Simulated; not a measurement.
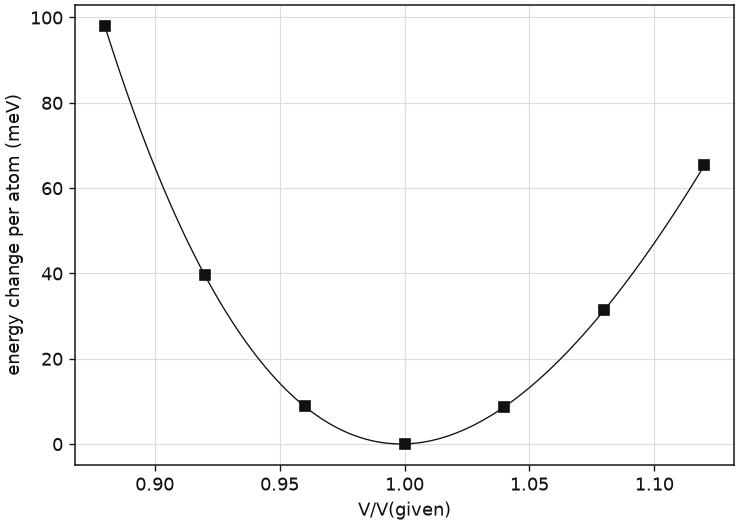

Plotted: energy change per atom against V/V(given) for Te, space group P3_121 (No. 152).

The given structure:
```cif
data_structure
_symmetry_space_group_name_H-M 'P 1'
_symmetry_Int_Tables_number 1
_cell_length_a 4.3358
_cell_length_b 4.3358
_cell_length_c 5.9320
_cell_angle_alpha 90.000
_cell_angle_beta 90.000
_cell_angle_gamma 120.000
_cell_volume 96.58
loop_
_atom_site_label
_atom_site_type_symbol
_atom_site_fract_x
_atom_site_fract_y
_atom_site_fract_z
_atom_site_occupancy
Te1 Te 0.28331 0.00000 0.33333 1
Te2 Te 0.00000 0.28331 0.66667 1
Te3 Te 0.71669 0.71669 0.00000 1
```

Computed with an electronic-structure code: plane-wave DFT, scalar-relativistic PAW made under PBE with cores redone for the functional, no dispersion; the given relaxed cell is scaled uniformly, energy at zero smearing counts from the unscaled cell, pressure at the given Fermi-Dirac smearing is positive in compression. Level: PBEsol, no spin polarisation.

- wave cutoff: 420 eV
- smearing width: 0.05 eV
- k mesh: 8×8×5

V(given) is 32.19 Å³/atom.

Q: How stiff is the solid, and where is its volume at rest?

A: A third-order Birch–Murnaghan fit gives V0 = 32.15 Å³/atom, B0 = 54.6 GPa and B′ = 4.6.

Limits of the calculation: bonds stretch with the cell, so the curve is stiffer than the relaxed crystal.

The computed values:

| V/V(given) | energy change per atom (meV) |
| --- | --- |
| 0.88 | 98.06 |
| 0.92 | 39.66 |
| 0.96 | 8.83 |
| 1.00 | 0.00 |
| 1.04 | 8.74 |
| 1.08 | 31.47 |
| 1.12 | 65.32 |

Cost: 7 timed runs behind this (PBEsol equation of state; inputs of 3 atoms) took 2.4 to 3.5 s of wall time each (median 2.9 s), on 4 threads (processor not recorded). The program was a development build.
